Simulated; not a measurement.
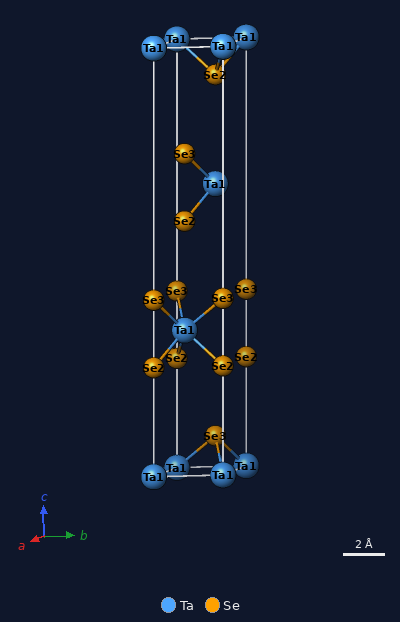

Figure 1. The structure as given in the input (ball-and-stick view of the cell 3 times as large as that of the calculation, set on its symmetry axes, seen slightly off an axis; atoms are numbered from 1 in the order of the input). Near neighbours in the crystal (not all of them lie inside the picture): Ta has 6 Se at 2.61 Å; Se has 3 Ta at 2.61 Å.

# Geometry relaxation, with input and output: TaSe2

- system: TaSe2 (R3m, 3 atoms in the cell)
- method: DFT, PBE, all-electron LAPW, scalar-relativistic

The run did not end well. It belongs to a series of runs on one base structure; here: cell and atoms relaxed, LAPW. Figures and captions count atoms from 1; the log counts them from 0 in places.

## The program's output
```
The last accepted step is kept in [file] (removed where the run ends without a failure and the disk answers)
LAPW: plane waves up to 9.463 Å⁻¹, error target 5.0e-4 eV per atom; small_component_spin mean_spin; Se in spheres of 1.202 Å, 24 of its electrons in bands, Dirac shells []; Ta in spheres of 1.332 Å, 43 of its electrons in bands, Dirac shells [] (how accurate: hamiltonian.pseudopotentials.lapw.basis_error, Limitations)
Engine: dft, x86_64-unknown-linux-gnu
Pseudopotentials: kind: all_electron
Pseudopotential: Ta, LAPW, valence charge 43, lapw/all_electron/scalar/gaussian/Ta, Koelling and Harmon's equation, gaussian nucleus
Pseudopotential: Se, LAPW, valence charge 24, lapw/all_electron/scalar/gaussian/Se, Koelling and Harmon's equation, gaussian nucleus
Functional definition: PBE
  parameter kappa = 0.804
  parameter beta = 0.06672455060314922
  exchange = pbe_x(kappa = kappa, mu = beta*pi^2/3)
  correlation = pbe_c(beta = beta)
Crystal: 3 atoms, lattice volume = 74.074 Å³
Basis set: ecut = 341.1761851448636 eV, 1059 PW (Γ), FFT grids on a1−a3, a2−a3, a3, exchange–correlation at level 2
Bands: 56, of which v1, the nominal top of the filled ones, is band 46 counted from 1 (45 counted from 0)
Symmetry: 6 space group operations
Space group: R3m (ITA 160), of the structure as read, at distance tolerance 4.2e-5 Å
Magnetic group: BNS 160.65 (UNI 1295), of the structure as read, at distance tolerance 4.2e-5 Å
k-points: 189 of 1728 (time reversal used)
Non-local potential: Ta, projectors of the file, none
Non-local potential: Se, projectors of the file, none
Initial density: superposition of atomic densities (chi_scale 0.1, normalization cell, long waves kept (reshape's long-wave potential 0.37 eV rms))
Starting moments: Σ|m| = 1 μB on 1 of 3 sites
Initial wavefunctions: plane waves of lowest kinetic energy (no species holds an atomic orbital)
Functional: x = pbe(κ = 0.804, μ = 0.2195149727645171), c = pbe(β = 0.06672455060314922)
iter 1 solved again at ethr=9.35e-4 eV; its pass at ethr=1.00e-1 eV (dr2=8.51e-1 eV) is discarded
SCF iter   1: F=—  HF=-556822.976840 eV  |F-HF|=—  |Δ(HF+E_count)|=         —  Δρ=1.49e-2 (↑1.49e-2 ↓1.45e-2)  dr2=8.52e-1  dr2_m=1.72e-2  M=0.617 μB ∫|m|=0.731 μB  β_m=0.30  ethr=9.35e-4  ⟨swp⟩=2.0  Hψ=129668  notcnv=0
Mixer restart at iter 1: flushing history
preconditioner: auto → none  [metal: Δε(μ)=0.019 eV  Ē_g=17.758 eV  σ=0.050 eV  W_gap=0.09  n_scr=30 (ndim 8)  ℏωp=24.0 eV  f_vac=0.233  D(μ)=1.75/eV (n_scr^D=4)  sad-step TF]
SCF iter   2: F=—  HF=-556822.953310 eV  |F-HF|=—  |Δ(HF+E_count)|=   2.35e-2  Δρ=1.15e-2 (↑1.15e-2 ↓1.14e-2)  dr2=6.24e-1  dr2_m=1.03e-2  M=0.592 μB ∫|m|=0.692 μB  β_m=0.57  ethr=9.35e-4  ⟨swp⟩=2.0  Hψ=65760  notcnv=0
SCF iter   3: F=—  HF=-556823.003945 eV  |F-HF|=—  |Δ(HF+E_count)|=   5.06e-2  Δρ=8.24e-3 (↑8.24e-3 ↓6.00e-3)  dr2=7.80e-1  dr2_m=1.69e-3  M=0.549 μB ∫|m|=0.613 μB  β_m=0.44  ethr=6.85e-4  ⟨swp⟩=3.0  Hψ=67934  notcnv=0
iter 4 solved again at ethr=2.77e-5 eV; its pass at ethr=6.85e-4 eV (dr2=2.52e-2 eV) is discarded
SCF iter   4: F=—  HF=-556822.892371 eV  |F-HF|=—  |Δ(HF+E_count)|=   1.12e-1  Δρ=2.19e-3 (↑1.71e-3 ↓2.19e-3)  dr2=2.52e-2  dr2_m=1.06e-3  M=0.508 μB ∫|m|=0.564 μB  β_m=0.48  ethr=2.77e-5  ⟨swp⟩=2.0  Hψ=105668  notcnv=0
SCF iter   5: F=—  HF=-556822.899565 eV  |F-HF|=—  |Δ(HF+E_count)|=         —  Δρ=2.12e-3 (↑2.12e-3 ↓1.80e-3)  dr2=1.02e-3  dr2_m=2.44e-3  M=0.423 μB ∫|m|=0.460 μB  β_m=0.48  ethr=2.77e-5  ⟨swp⟩=2.0  Hψ=63827  notcnv=0
Mixer restart at iter 5: flushing history
the basis was enlarged: its passes take 1.2 MiB over the memory plan, 2 of 2 planned eigensolver slots
SCF iter   6: F=—  HF=-556822.900607 eV  |F-HF|=—  |Δ(HF+E_count)|=   1.04e-3  Δρ=1.69e-3 (↑1.69e-3 ↓1.31e-3)  dr2=6.68e-4  dr2_m=1.46e-3  M=0.391 μB ∫|m|=0.422 μB  β_m=0.74  ethr=1.12e-6  ⟨swp⟩=3.0  Hψ=62777  notcnv=0
SCF iter   7: F=—  HF=-556822.906569 eV  |F-HF|=—  |Δ(HF+E_count)|=   5.96e-3  Δρ=1.56e-3 (↑6.53e-4 ↓1.56e-3)  dr2=7.64e-3  dr2_m=6.43e-4  M=0.319 μB ∫|m|=0.340 μB  β_m=0.62  ethr=7.34e-7  ⟨swp⟩=3.0  Hψ=65625  notcnv=0
SCF iter   8: F=—  HF=-556822.905030 eV  |F-HF|=—  |Δ(HF+E_count)|=   1.54e-3  Δρ=1.04e-3 (↑1.04e-3 ↓6.04e-4)  dr2=5.09e-3  dr2_m=3.10e-4  M=0.250 μB ∫|m|=0.264 μB  β_m=0.50  ethr=7.34e-7  ⟨swp⟩=3.0  Hψ=67276  notcnv=0
SCF iter   9: F=—  HF=-556822.904728 eV  |F-HF|=—  |Δ(HF+E_count)|=   3.02e-4  Δρ=6.44e-4 (↑5.77e-4 ↓6.44e-4)  dr2=6.83e-5  dr2_m=2.41e-4  M=0.210 μB ∫|m|=0.221 μB  β_m=0.12  ethr=7.34e-7  ⟨swp⟩=3.0  Hψ=64619  notcnv=0
SCF iter  10: F=—  HF=-556822.905136 eV  |F-HF|=—  |Δ(HF+E_count)|=   4.07e-4  Δρ=5.71e-4 (↑5.07e-4 ↓5.71e-4)  dr2=1.26e-4  dr2_m=1.76e-4  M=0.182 μB ∫|m|=0.191 μB  β_m=0.21  ethr=7.51e-8  ⟨swp⟩=3.0  Hψ=64830  notcnv=0
SCF iter  11: F=—  HF=-556822.906681 eV  |F-HF|=—  |Δ(HF+E_count)|=   1.54e-3  Δρ=3.18e-4 (↑2.82e-4 ↓3.18e-4)  dr2=2.54e-4  dr2_m=3.02e-5  M=0.078 μB ∫|m|=0.082 μB  β_m=0.57  ethr=7.51e-8  ⟨swp⟩=3.7  Hψ=68073  notcnv=0
SCF iter  12: F=—  HF=-556822.907173 eV  |F-HF|=—  |Δ(HF+E_count)|=   4.92e-4  Δρ=5.17e-5 (↑5.17e-5 ↓5.09e-5)  dr2=1.04e-5  dr2_m=1.01e-6  M=0.009 μB ∫|m|=0.010 μB  β_m=0.55  ethr=7.51e-8  ⟨swp⟩=3.5  Hψ=67033  notcnv=0
SCF iter  13: F=—  HF=-556822.907169 eV  |F-HF|=—  |Δ(HF+E_count)|=   3.48e-6  Δρ=4.04e-5 (↑4.04e-5 ↓3.77e-5)  dr2=2.35e-6  dr2_m=9.56e-7  M=0.011 μB ∫|m|=0.012 μB  β_m=0.59  ethr=1.14e-8  ⟨swp⟩=2.5  Hψ=62133  notcnv=0
SCF iter  14: F=—  HF=-556822.907178 eV  |F-HF|=—  |Δ(HF+E_count)|=   8.71e-6  Δρ=2.40e-5 (↑2.40e-5 ↓2.28e-5)  dr2=5.48e-6  dr2_m=1.94e-7  M=0.005 μB ∫|m|=0.005 μB  β_m=0.45  ethr=2.58e-9  ⟨swp⟩=3.0  Hψ=65994  notcnv=0
SCF iter  15: F=—  HF=-556822.907179 eV  |F-HF|=—  |Δ(HF+E_count)|=   8.83e-7  Δρ=1.15e-5 (↑1.15e-5 ↓8.77e-6)  dr2=4.58e-8  dr2_m=6.51e-8  M=0.000 μB ∫|m|=0.000 μB  β_m=0.64  ethr=2.58e-9  ⟨swp⟩=3.0  Hψ=65082  notcnv=0
SCF iter  16: F=—  HF=-556822.907179 eV  |F-HF|=—  |Δ(HF+E_count)|=   1.31e-7  Δρ=7.03e-6 (↑6.68e-6 ↓7.03e-6)  dr2=2.22e-9  dr2_m=3.17e-8  M=0.002 μB ∫|m|=0.002 μB  β_m=0.64  ethr=5.04e-11  ⟨swp⟩=3.0  Hψ=66535  notcnv=0
SCF iter  17: F=—  HF=-556822.907179 eV  |F-HF|=—  |Δ(HF+E_count)|=   1.89e-7  Δρ=2.38e-6 (↑2.35e-6 ↓2.38e-6)  dr2=9.81e-11  dr2_m=3.78e-9  M=0.001 μB ∫|m|=0.001 μB  β_m=0.71  ethr=1.52e-11 (applied; sched 2.44e-12)  ⟨swp⟩=3.6  Hψ=67119  notcnv=0
SCF iter  18: F=—  HF=-556822.907179 eV  |F-HF|=—  |Δ(HF+E_count)|=   3.04e-8  Δρ=6.60e-7 (↑6.60e-7 ↓5.32e-7)  dr2=7.85e-11  dr2_m=2.30e-10  M=0.000 μB ∫|m|=0.000 μB  β_m=0.71  ethr=1.50e-11 (applied; sched 1.00e-12)  ⟨swp⟩=3.0  Hψ=66087  notcnv=0
SCF iter  19: F=-556822.907179 eV  HF=-556822.907179 eV  |F-HF|=1.16e-10  |Δ(HF+E_count)|=  3.49e-10  Δρ=2.20e-7 (↑2.07e-7 ↓2.20e-7)  dr2=4.13e-10  dr2_m=1.71e-11  M=0.000 μB ∫|m|=0.000 μB  ethr=1.41e-11 (applied; sched 1.00e-12)  ⟨swp⟩=2.4  Hψ=62116  notcnv=0
WARN: the starting moments were not kept: the SCF closed with an absolute magnetisation of 7.5e-6 μB, where they sum to 1 μB in size (1 site). That is at most 0.1 of that sum. Measured as dr2_m measures the in/out step, that magnetisation stands 4.2e-12 eV from none, at or under the dr2_threshold of 1.0e-7 eV: it is no larger than a step whose dr2_m would equal this threshold. The system may hold no moment; this SCF shows only that its start led to no more than that. To try another start: raise the starting moments (crystal.atoms[].spin, magnetization.per_species, magnetization.initial_magnetization, or on a non-collinear deck that types none of these the spinor_matrix: blocks that start its atoms; where the total moment is fixed, keep their sum and leave initial_magnetization as it is; typed ones take the place of any that the run laid by itself, positive ones on a crystal's lanthanoids without a Hubbard term where scf.initial_density.shell_occupations: [] is typed) or, if the notice of its spin-set hold's release reads "site moments contracting" or "site moments show no strong build", lengthen the hold (scf.mixing.spin_hold: { on: { confirm: 4 } }). Each may lead to a state that holds a moment. A second SCF, from the converged charge density, with the starting moments and any scf.initial_density.shell_occupations laid on it anew, would have followed, and was not run: the deck does not ask for one (magnetization.retry_lost_moments is false, the default). To let it run, set magnetization.retry_lost_moments: true and run the deck again, where that key's refused combinations let it; where memory then withholds it, that run's warning says so.
SCF 1 converged in 19 iterations: F = -556822.907179 eV  dr2 = 4.13e-10
relax step   1: F+E_penalty+E_count = -556822.90717916 eV  Δ(F+E_penalty+E_count) = +0.000e0 eV  max|allowed force component| = 9.848e-3 eV/Å  Δτ_max = 0.0000 Å  P = +0.072 GPa  Ω = 74.074 Å³  (19 SCF iters, accepted)
Crystal: 3 atoms, lattice volume = 74.206 Å³
Basis set: ecut = 340.7738913301139 eV, 1059 PW (Γ), FFT grids on a1−a3, a2−a3, a3, exchange–correlation at level 2
Initial density: handed on by an earlier stage of this run
Starting moments: Σ|m| = 1 μB on 1 of 3 sites; this step starts from the density that it was given
Initial wavefunctions: those handed on with the density
iter 1 solved again at ethr=4.49e-6 eV; its pass at ethr=1.00e-1 eV (dr2=4.08e-3 eV) is discarded
SCF iter   1: F=—  HF=-556822.905086 eV  |F-HF|=—  |Δ(HF+E_count)|=         —  Δρ=6.00e-4 (↑6.00e-4 ↓6.00e-4)  dr2=4.08e-3  dr2_m=1.93e-11  M=0.000 μB ∫|m|=0.000 μB  β_m=0.65  ethr=4.49e-6  ⟨swp⟩=2.0  Hψ=91476  notcnv=0
preconditioner: auto → none  [metal: Δε(μ)=0.109 eV  Ē_g=18.156 eV  σ=0.050 eV  W_gap=0.50  n_scr=16 (ndim 8)  ℏωp=24.0 eV  f_vac=0.252  D(μ)=2.29/eV (n_scr^D=16)]
SCF iter   2: F=—  HF=-556822.904568 eV  |F-HF|=—  |Δ(HF+E_count)|=   5.18e-4  Δρ=7.46e-4 (↑7.46e-4 ↓7.46e-4)  dr2=1.03e-2  dr2_m=5.57e-12  M=0.000 μB ∫|m|=0.000 μB  β_m=0.21  ethr=4.48e-6  ⟨swp⟩=3.0  Hψ=64673  notcnv=0
SCF iter   3: F=—  HF=-556822.903895 eV  |F-HF|=—  |Δ(HF+E_count)|=   6.73e-4  Δρ=2.38e-4 (↑2.38e-4 ↓2.38e-4)  dr2=1.08e-3  dr2_m=7.42e-12  M=0.000 μB ∫|m|=0.000 μB  β_m=0.40  ethr=4.48e-6  ⟨swp⟩=2.8  Hψ=61152  notcnv=0
```

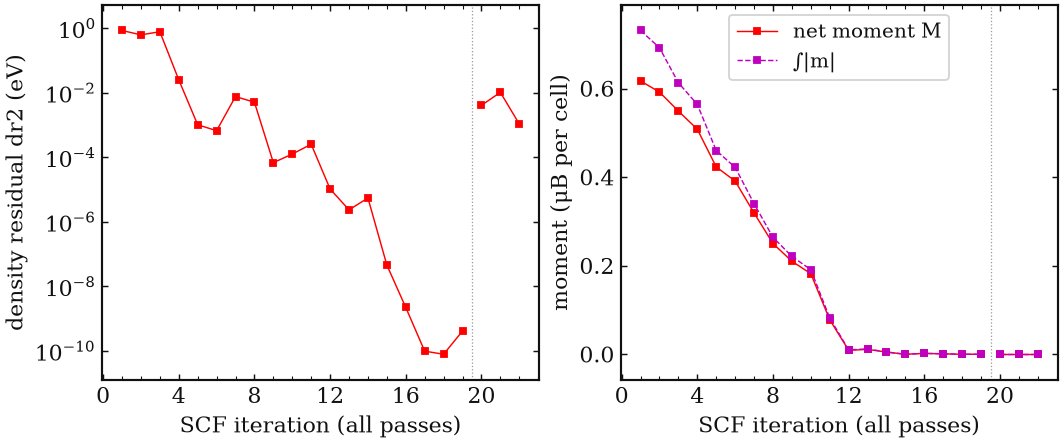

Figure 2. Convergence of the self-consistent field: density residual dr2 and magnetic moment against the SCF iteration. Dotted lines part the SCF passes that the log prints in full. The net moment goes from 0.6 to 0.0 μB per cell, and ∫|m| falls to zero.

The run was set up as follows.

## Input
```yaml
crystal:
  lattice:
    - [1.7355622015, 1.0020273042, 7.0989924122]
    - [-1.7355622015, 1.0020273042, 7.0989924122]
    - [0.0, -2.0040546085, 7.0989924122]
  atoms:
    - { symbol: Ta, position: [0.9999039698, 0.9999039698, 0.9999039698], spin: 1.0 }
    - { symbol: Se, position: [0.7452488087, 0.7452488087, 0.7452488087] }
    - { symbol: Se, position: [0.5878472215, 0.5878472215, 0.5878472215] }
magnetization:
  spin_polarized: true
kpoints:
  mp_grid: { grid: [12, 12, 12] }
scf:
  occupations: { method: fermi_dirac, width: 0.05 }
hamiltonian:
  xc: pbe
  pseudopotentials: { kind: all_electron, lapw: { basis_error: 0.0005 } }
output:
  forces: true
  stress: true
  eigenvalues: true
relax:
  f_tol: 0.005
  max_steps: 12
  cell: {}
```

Run as:
```bash
dft run input.yaml --threads 1 --pin off --max-ram 3072MiB --backend cpu --events-out ev --progress --plain --runs-dir out
```

## What the run reported

```csv
quantity,value
outcome,stopped at the time limit
space group (tolerance 0.01 Å),R3m (160)
hardware,"1 thread of Intel Xeon (Sapphire Rapids), 16 GiB of memory available, shared host"
wall time,18 min
peak memory,2.5 GiB
```

The run was cut off by its time limit, so the output is incomplete. Warnings of the run: some starting moments were not kept.
